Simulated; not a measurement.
System: B, space group P6/mmm (No. 191).

Structure:
```xyz
3
Lattice="2.8523 0.0000 0.0000 -1.4261 2.4702 0.0000 0.0000 0.0000 2.8061" Properties=species:S:1:pos:R:3 pbc="T T T"
B     0.0000    0.0000    0.0000
B     0.0000    1.6468    1.4031
B     1.4261    0.8234    1.4031
```

One of the inputs:
```
crystal:
  lattice:
    - [2.8137383505, 0.0, 0.0]
    - [-1.4068691752, 2.4367688911, 0.0]
    - [0.0, 0.0, 2.7681949079]
  atoms:
    - { symbol: B, position: [0.0, 0.0, 0.0] }
    - { symbol: B, position: [0.3333333333, 0.6666666667, 0.5] }
    - { symbol: B, position: [0.6666666667, 0.3333333333, 0.5] }
hamiltonian:
  xc: pbesol
  pseudopotentials:
    kind: paw
    paw:
      B: "pseudopotentials/B.paw"
basis:
  ecutwfc: 420
  fft_grid_basis: typed
kpoints:
  mp_grid: { grid: [14, 14, 13], shift: [0, 0, 0] }
magnetization:
  spin_polarized: false
scf:
  occupations: { method: fermi_dirac, width: 0.1 }
  lower_state_search: "off"
output:
  stress: true
  write_density: true
  write_potential: true
  elf: true
  volumetric_format: npy
```

Run as:
```bash
dft run input.yaml --threads 2 --pin off --max-ram 5120MiB --backend cpu --events-out ev --progress --plain --runs-dir out
```

Computed with an electronic-structure code: plane-wave DFT, scalar-relativistic PAW made under PBE with cores redone for the functional, no dispersion; the given relaxed cell is scaled uniformly, energy at zero smearing counts from the unscaled cell, pressure at the given Fermi-Dirac smearing is positive in compression. Level: PBEsol, no spin polarisation.

- wave cutoff: 420 eV
- smearing width: 0.1 eV
- k mesh: 14×14×13

V(given) is 6.59 Å³/atom.

Describe the result: the energy change per atom and pressure against V/V(given). The V/V(given) takes the values 0.88, 0.92, 0.96, 1.00, 1.04, 1.08, 1.12.

A third-order Birch–Murnaghan fit gives V0 = 6.59 Å³/atom, B0 = 236 GPa and B′ = 3.7. The energy change per atom is 85.02 meV at V/V(given) 0.88 and 58.68 meV at 1.12; the lowest computed point is at V/V(given) 1.00 (0.00 meV), and no other minimum shows. The pressure falls from 38.11 GPa at V/V(given) 0.88 to −21.65 GPa at 1.12, and changes sign near 1.00.

```json
{"V/V(given)": "0.88", "energy change per atom (meV)": "85.02", "pressure (GPa)": "38.11"}
{"V/V(given)": "0.92", "energy change per atom (meV)": "35.26", "pressure (GPa)": "22.95"}
{"V/V(given)": "0.96", "energy change per atom (meV)": "8.22", "pressure (GPa)": "10.41"}
{"V/V(given)": "1.00", "energy change per atom (meV)": "0.00", "pressure (GPa)": "0.02"}
{"V/V(given)": "1.04", "energy change per atom (meV)": "7.38", "pressure (GPa)": "-8.60"}
{"V/V(given)": "1.08", "energy change per atom (meV)": "27.68", "pressure (GPa)": "-15.74"}
{"V/V(given)": "1.12", "energy change per atom (meV)": "58.68", "pressure (GPa)": "-21.65"}
```

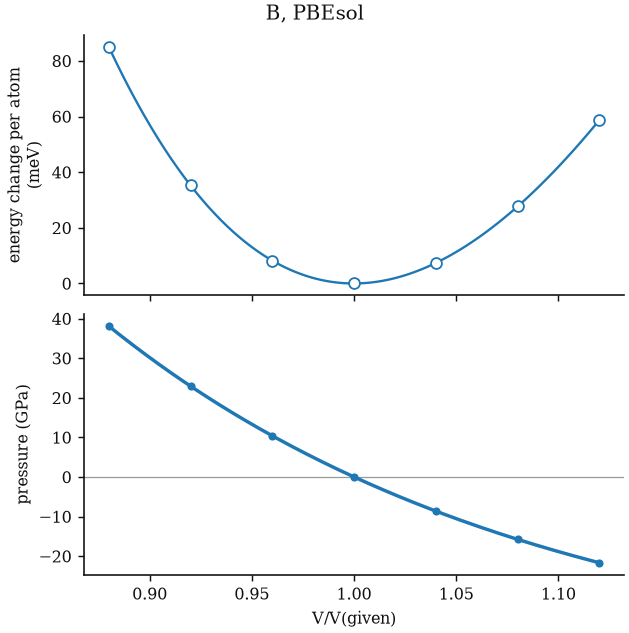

Run times: 7 timed runs behind this (PBEsol equation of state; inputs of 3 atoms) needed 0.53 to 0.68 s of wall time each (median 0.56 s), on 2 threads of Intel Xeon 6975P-C (Granite Rapids). The hosts were shared, so the times are rough. The program was a development build.
